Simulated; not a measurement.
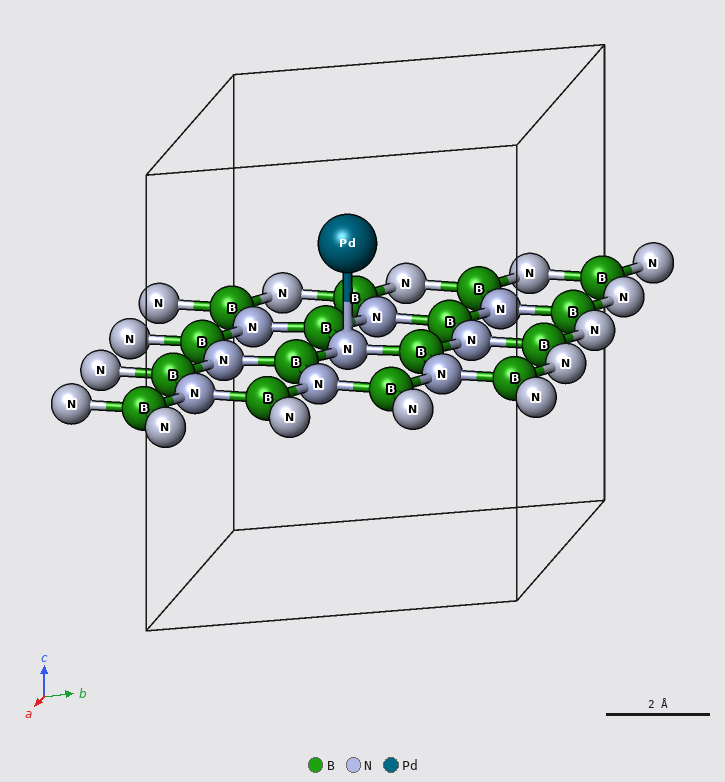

**Figure 1.** The starting structure (ball-and-stick view of the cell of the calculation, with the vacuum cut short, seen slightly off an axis; neighbours outside the cell are drawn fainter). Near neighbours in the crystal (not all of them lie inside the picture): B has 3 N at 1.45 to 1.47 Å; N has 3 B at 1.45 Å; N has 3 B at 1.47 Å and 1 Pd at 2.13 Å; Pd has 1 N at 2.13 Å.

# Nudged elastic band, with input and output: PdB9N9

The run: nudged elastic band of PdB9N9 (slab, 19 atoms in the cell). Method and program: DFT PBE, scalar-relativistic, plane waves, PAW.

One setting was made poor on purpose. It belongs to a series of runs on one base structure; here: an input spoilt on purpose.

**Input file**
```yaml
crystal:
  lattice:
    - [7.53, 0.0, 0.0]
    - [-3.765, 6.521171, 0.0]
    - [0.0, 0.0, 11.0]
  atoms:
    - { symbol: B, position: [-0.00914042, -0.00766839, 0.09039252] }
    - { symbol: "N", position: [0.21245492, 0.1024808, 0.09050655] }
    - { symbol: B, position: [-0.00914286, 0.32574576, 0.09044564] }
    - { symbol: "N", position: [0.21245488, 0.4371941, 0.09055528] }
    - { symbol: B, position: [-0.00881561, 0.6591978, 0.08909875] }
    - { symbol: "N", position: [0.21304131, 0.77012817, 0.08706177] }
    - { symbol: B, position: [0.32396712, -0.00801491, 0.08904509] }
    - { symbol: "N", position: [0.54599587, 0.10249216, 0.09037478] }
    - { symbol: B, position: [0.32169766, 0.32445877, 0.09684567] }
    - { symbol: "N", position: [0.54642204, 0.43683615, 0.09269721] }
    - { symbol: B, position: [0.3239681, 0.65920128, 0.08906363] }
    - { symbol: "N", position: [0.54600087, 0.77071719, 0.09035032] }
    - { symbol: B, position: [0.65744484, -0.00766688, 0.09030397] }
    - { symbol: "N", position: [0.87971505, 0.10346434, 0.09117543] }
    - { symbol: B, position: [0.6587302, 0.32444292, 0.0966572] }
    - { symbol: "N", position: [0.88067804, 0.43718027, 0.09052314] }
    - { symbol: B, position: [0.65874248, 0.66152545, 0.09655947] }
    - { symbol: "N", position: [0.88067294, 0.77071234, 0.09044577] }
    - { symbol: Pd, position: [0.54453398, 0.43538936, 0.28607982] }
basis:
  ecutwfc: 420.0
kpoints:
  mp_grid: { grid: [2, 2, 1] }
hamiltonian:
  xc: pbe
scf:
  occupations: { method: fermi_dirac, width: 0.02 }
  lower_state_search: "off"
  max_iter: 53
neb:
  images: 0
  f_tol: 0.03
  initial_path: idpp
  max_iterations: 8
  final_atoms:
    - { symbol: B, position: [-0.0088156, -0.00746885, 0.08909875] }
    - { symbol: "N", position: [0.21304132, 0.10346152, 0.08706177] }
    - { symbol: B, position: [-0.00914041, 0.32566496, 0.09039252] }
    - { symbol: "N", position: [0.21245493, 0.43581415, 0.09050655] }
    - { symbol: B, position: [-0.00914285, 0.65907911, 0.09044564] }
    - { symbol: "N", position: [0.21245489, 0.77052745, 0.09055528] }
    - { symbol: B, position: [0.32396811, -0.00746537, 0.08906363] }
    - { symbol: "N", position: [0.54600088, 0.10405054, 0.09035032] }
    - { symbol: B, position: [0.32396713, 0.32531844, 0.08904509] }
    - { symbol: "N", position: [0.54599588, 0.43582551, 0.09037478] }
    - { symbol: B, position: [0.32169767, 0.65779212, 0.09684567] }
    - { symbol: "N", position: [0.54642205, 0.7701695, 0.09269721] }
    - { symbol: B, position: [0.65874249, -0.0051412, 0.09655947] }
    - { symbol: "N", position: [0.88067295, 0.10404569, 0.09044577] }
    - { symbol: B, position: [0.65744485, 0.32566647, 0.09030397] }
    - { symbol: "N", position: [0.87971506, 0.43679769, 0.09117543] }
    - { symbol: B, position: [0.65873021, 0.65777627, 0.0966572] }
    - { symbol: "N", position: [0.88067805, 0.77051362, 0.09052314] }
    - { symbol: Pd, position: [0.54453399, 0.76872271, 0.28607982] }
  order_check: true
```

Launched with:
```bash
dft run input.yaml --threads 1 --pin off --max-ram 3072MiB --backend cpu --events-out ev --progress --plain --runs-dir out
```

**Output**
```
Error: invalid value for `neb.images`: must be ≥ 1; got 0
```

**Outcome**

| quantity | value |
| --- | --- |
| outcome | refused by the program |
| hardware | 1 thread of Intel Xeon @ 2.50GHz (Skylake/Cascade Lake), 189 GiB of memory available, shared host |

**What went wrong**

The program refused the input: “invalid value for `neb.images`: must be ≥ 1; got 0” A deliberately poor setting: bad input.

Cost: the PBE path search behind this (19 atoms in its input) lasted 0.04 s of wall time on one thread of Intel Xeon at 2.5 GHz (Skylake/Cascade Lake). The machine was shared with other jobs. The program was a development build.
